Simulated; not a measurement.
System: CoSn₃.

Input file:

```
crystal:
  lattice:
    - [0.0, 3.6010275214, 3.6010275214]
    - [3.6010275214, 0.0, 3.6010275214]
    - [3.6010275214, 3.6010275214, 0.0]
  atoms:
    - { symbol: Sn, position: [0.25, 0.25, 0.25] }
    - { symbol: Sn, position: [0.75, 0.75, 0.75] }
    - { symbol: Sn, position: [0.5, 0.5, 0.5] }
    - { symbol: Co, position: [0.0, 0.0, 0.0] }
basis:
  ecutwfc: 500
kpoints:
  mp_grid: { grid: [10, 10, 10] }
hamiltonian:
  xc: r2scan
scf:
  occupations: { method: gaussian, width: 0.1 }
  lower_state_search: "off"
output:
  forces: true
  stress: true
  eigenvalues: true
  write_density: true
  write_potential: true
  elf: true
  volumetric_format: npy
```

Command:

```sh
dft run input.yaml --threads 1 --pin off --max-ram 2560MiB --backend cpu --events-out ev --progress --plain --runs-dir out
```

Below, planes, directions and counts refer to the conventional cell (a = 7.20 Å, b = 7.20 Å, c = 7.20 Å, α = 90.00°, β = 90.00°, γ = 90.00°).

Space group Fm-3m; started from the BiF3 (D0_3) prototype, which need not be the ambient phase; computed pressure about −6 GPa in this cell; computed without spin polarisation.

Computed with DFT r2SCAN, scalar-relativistic, plane waves, PAW.

Question: What can the converged valence pseudo-density and electron localisation function tell about the bonding?

Answer: Co–Sn (3.12 Å): ρ at the midpoint is about 0.17 e/Å³; the ELF is about 0.40 at the midpoint.
Sn–Sn (3.12 Å): ρ is about 0.19 e/Å³ halfway; the ELF is about 0.35 at the midpoint.

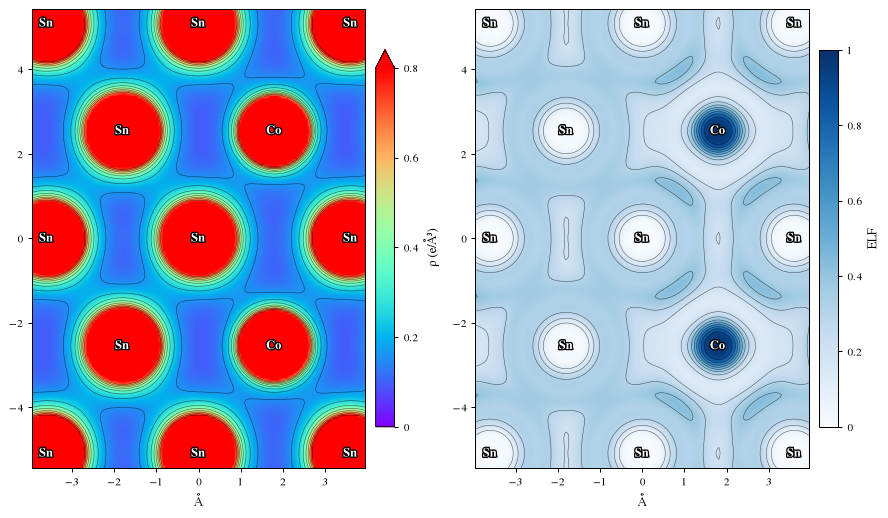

Computed valence pseudo-density and electron localisation function on the (110) plane of the conventional cell, in this order. 

In a PAW calculation such maps are meaningful between the atoms, not at the nuclei.

Cost: a run of the r2SCAN single point behind this (4 atoms in its input) took 55 s of wall time on one thread of Intel Xeon at 2.5 GHz (Skylake/Cascade Lake), with a peak memory of 0.75 GiB. The host was shared with other jobs. The program was a development build.
